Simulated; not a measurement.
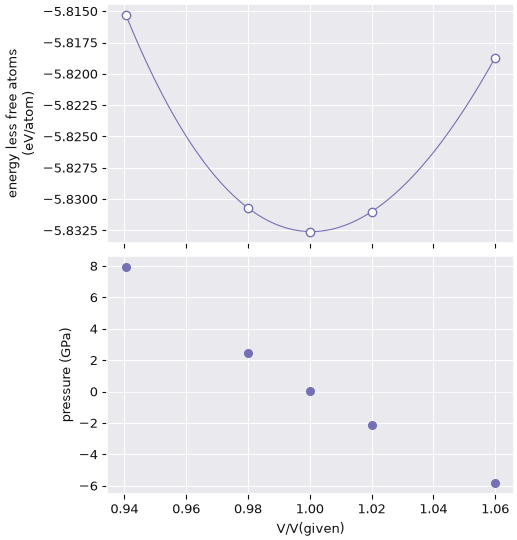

The figure shows the energy less free atoms and pressure against V/V(given) for MgO, space group F-43m (No. 216) (cell built by us, not taken from a database).

Cell as given: a = 3.261 Å, b = 3.261 Å, c = 3.261 Å, α = 60.00°, β = 60.00°, γ = 60.00°; 2 atoms.

Computed with an electronic-structure code: periodic Kohn-Sham DFT of a crystal at fixed atoms, scaled to the stated factor times the given cell; pressure positive in compression, energy less spherical unpolarised free atoms. Level: PBE.

```json
{"setting": "method", "value": "all-electron LAPW"}
{"setting": "relativity", "value": "scalar"}
{"setting": "k mesh", "value": "13×13×13"}
{"setting": "occupations", "value": "Fermi–Dirac"}
{"setting": "smearing width", "value": "0.08 eV"}
{"setting": "basis error target", "value": "0.5 (meV/atom)"}
{"setting": "nucleus", "value": "Gaussian"}
```

V(given) is 12.26 Å³/atom.

Question: How stiff is the solid, and where is its volume at rest?

Answer: A third-order Birch–Murnaghan fit gives V0 = 12.27 Å³/atom, B0 = 113 GPa and B′ = 4.0.

Question: Read off the course of the pressure.

Answer: It falls from 8.0 GPa at V/V(given) 0.941 to −5.8 GPa at 1.060, and changes sign near 1.001.

The computed values:

```tsv
V/V(given)	energy less free atoms (eV/atom)	pressure (GPa)
0.941	-5.8153	8.0
0.980	-5.8307	2.5
1.000	-5.8326	0.1
1.020	-5.8310	-2.1
1.060	-5.8187	-5.8
```

Run times: 5 timed runs behind this (inputs of 2 atoms) took 15 to 20 s of wall time each (median 16 s), on one thread of Arm Neoverse V2. Launch command: `dft run input.yaml --threads 1 --pin off --max-ram 2048MiB --backend cpu --events-out ev --progress --plain --runs-dir out`. The hosts were shared, and the program was a development build.
